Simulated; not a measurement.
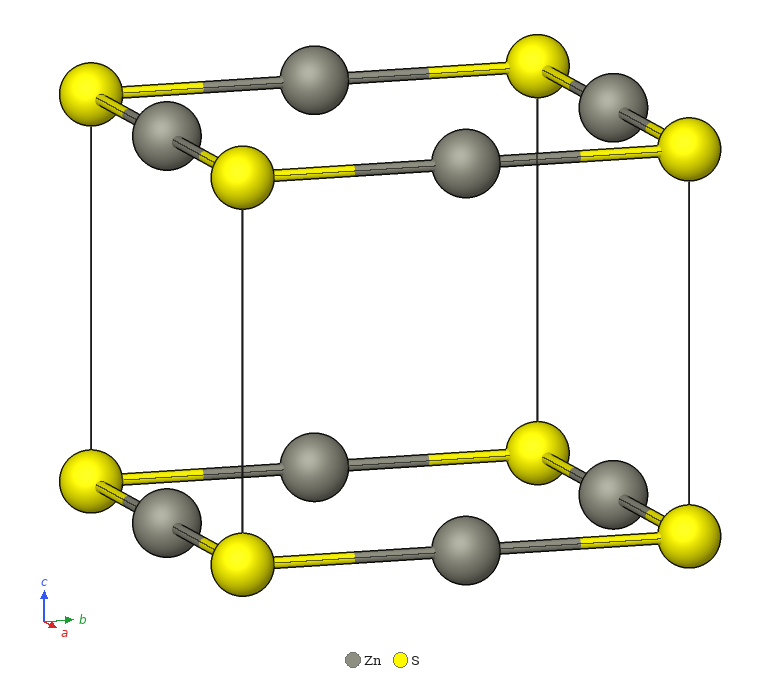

The image is a ball-and-stick drawing of a crystal, viewed slightly off an axis. The frame is the conventional unit cell; atoms at its boundary are shown with their periodic copies. Cell: a = 4.79 Å, b = 4.79 Å, c = 4.00 Å, α = 90.00°, β = 90.00°, γ = 90.00°.

The initial geometry was a random cell made by a generator, so it need not be a real form of the compound. Earlier steps of the study, as a rule a relaxation of our own, may have changed the cell and positions, so they can lie some per cent off the listed ones. It was run through an electronic-structure code as a DFT input.

What structure is drawn here?

Answer. It has the composition Zn₂S. The symmetry is that of P4/mmm (No. 123), on a primitive tetragonal lattice. The cell has 3 atoms, namely 2 Zn, 1 S. Zn is linked to two S in a linear arrangement at about 2.4 Å. Around each S lie four Zn in a square planar arrangement at about 2.4 Å. The contacts within bonding distance build Zn2S layers parallel to (001).

The numbers come from DFT PBE, scalar-relativistic, plane waves, PAW, using an energy cutoff of 420 eV, a 10×10×12 sampling of the Brillouin zone, Gaussian smearing of 0.1 eV, no spin polarisation.

How large a gap does the method give, if there is one?

Answer. No gap: in this calculation bands cross the Fermi level.

List the Bader charges.

Answer. Zn +0.39 e; S -0.78 e.

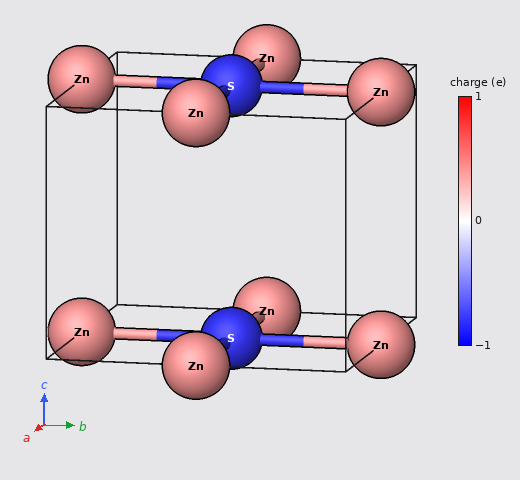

The atoms coloured by those charges. The run's cell of 3 atoms is drawn, so axes and origin can differ from the first picture.

Is this an equilibrium geometry for the method given?

Answer. Yes. All forces vanish to within 0.01 eV/Å. The pressure is 0.0 GPa, close to zero.

Timing: the PBE single point behind this (3 atoms in its input) took 37 s of wall time on one thread of Intel Xeon 6975P-C (Granite Rapids), with a peak memory of 0.63 GiB. Command: `dft run input.yaml --threads 1 --pin off --max-ram 2560MiB --backend cpu --events-out ev --progress --plain --runs-dir out`. The host was shared, so the time is rough. The program was a development build.
